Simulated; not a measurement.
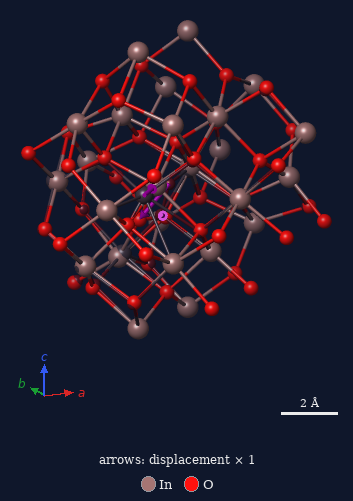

This is a relaxation of a defect cell of composition In$_{32}$O$_{49}$. The starting structure is drawn faded, the final one solid; purple arrows show the displacements, at their true length.

A ball-and-stick model of the atoms within 5.8 Å of the atom that moves most (axes of the cell of the calculation (origin shifted)), seen slightly off an axis.

Computed with DFT, PBEsol, PAW, plane waves. Set-up: plane-wave cutoff 420 eV; k-point mesh 1 × 1 × 1; mesh shifted by (0.25, 0.25, 0.25); no spin polarisation; atoms relaxed in a fixed cell; force threshold 0.03 eV/Å; at most 80 steps.

> Describe the change and its energy.

Over 17 geometry steps the energy falls by 24.621 eV per cell of the calculation. Largest force component: 71 eV/Å at the start, 0.0067 eV/Å at the end. The largest move is that of an O atom, 1.69 Å along [−2 1 −3]. By element the largest moves are O 1.69 Å, In 0.97 Å. The cell stays as it was. Among the contacts that change: O–O 1.578 → 3.099 Å, In–O 3.498 → 2.165 Å, In–In 2.682 → 3.711 Å, In–O 3.194 → 2.224 Å. New bonds form, among them: In–O (3.19 → 2.22 Å). Among the angles between lasting bonds that change: In–O–O 149.4° → 67.7°, O–In–O 76.8° → 156.4°, In–O–O 71.6° → 122.6°.

The PBEsol relaxation behind this (81 atoms in its input) took 23 s on one NVIDIA GB300 GPU, with 8 threads of Arm Neoverse V2. Command: `dft run in.yaml --threads 8 --pin off --max-ram 118750MiB --runs-dir r --events-out ev --progress --plain --backend cuda --devices 0,`. The host was shared, and the program was a development build.
